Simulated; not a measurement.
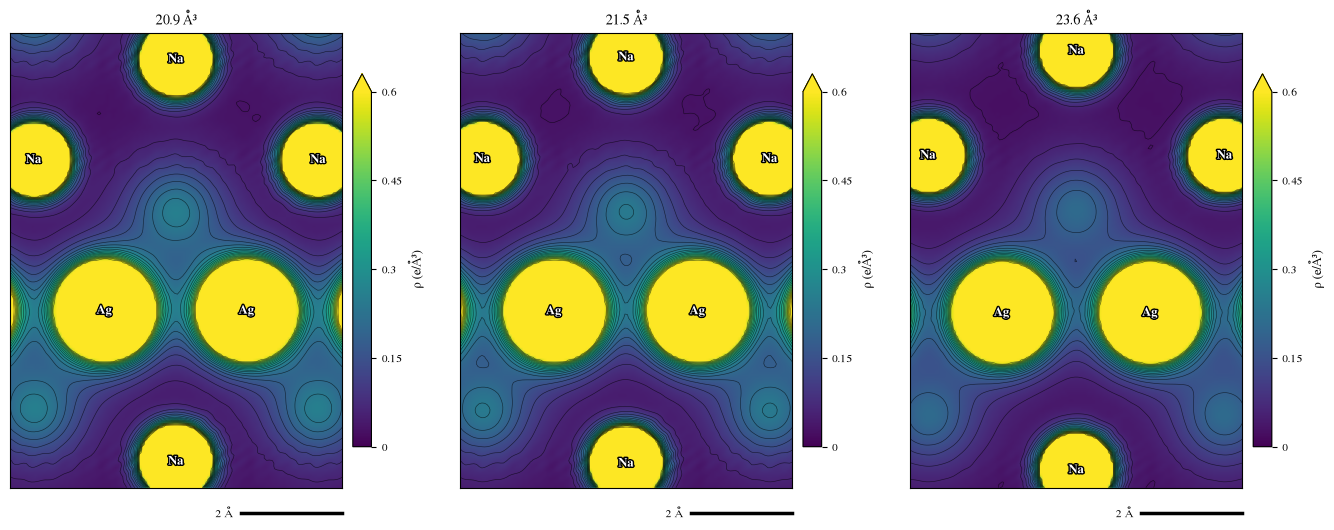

NaAg2. The valence pseudo-density of cells scaled evenly to different volumes (given per atom above each panel), on the (11̄0) plane of each (indices in the axes of the cell below), at one length scale and on one colour scale.

A structure from a database of computed crystals, not necessarily the ambient phase; a generated structure, not necessarily the stable one.

The calculation used an electronic-structure code, DFT PBE, scalar-relativistic, plane waves, PAW.

The largest cell:

```xyz
6
Lattice="0.0000 4.1400 4.1400 4.1400 0.0000 4.1400 4.1400 4.1400 0.0000" Properties=species:S:1:pos:R:3 pbc="T T T"
Na    2.0700    2.0700    2.0700
Na    0.0000    0.0000    0.0000
Ag    5.1750    5.1750    5.1750
Ag    5.1750    3.1050    3.1050
Ag    3.1050    5.1750    3.1050
Ag    3.1050    3.1050    5.1750
```

| volume (Å³/atom) | Ag–Ag contact in the plane (Å) | ρ at its midpoint (e/Å³) | pressure (GPa) | 
| --- | --- | --- | --- |
| 20.86 | 2.807 | 0.255 | 1.6 | 
| 21.50 | 2.836 | 0.241 | 0.0 | 
| 22.79 | 2.891 | ? | ? | 
| 23.65 | 2.927 | 0.205 | −3.5 | 

What values belong in the row with question marks?

Answer. Over the known rows ln ρ falls by 1.81 per Å of Ag–Ag distance (a least-squares line), which gives 0.219 e/Å³ at 2.891 Å; the calculation gives 0.217 e/Å³. For the pressure, a straight line in volume between the neighbouring rows gives −2.1 GPa; the calculation gives −2.3.

Time and hardware: 4 timed runs behind this (PBE single point; inputs of 6 atoms) needed 22 s to 1.7 min of wall time each, on one thread of Arm Neoverse N1. Launch command: `dft run input.yaml --threads 1 --pin off --max-ram 2560MiB --backend cpu --events-out ev --progress --plain --runs-dir out`. The hosts were shared, so the times are rough. The program was a development build.
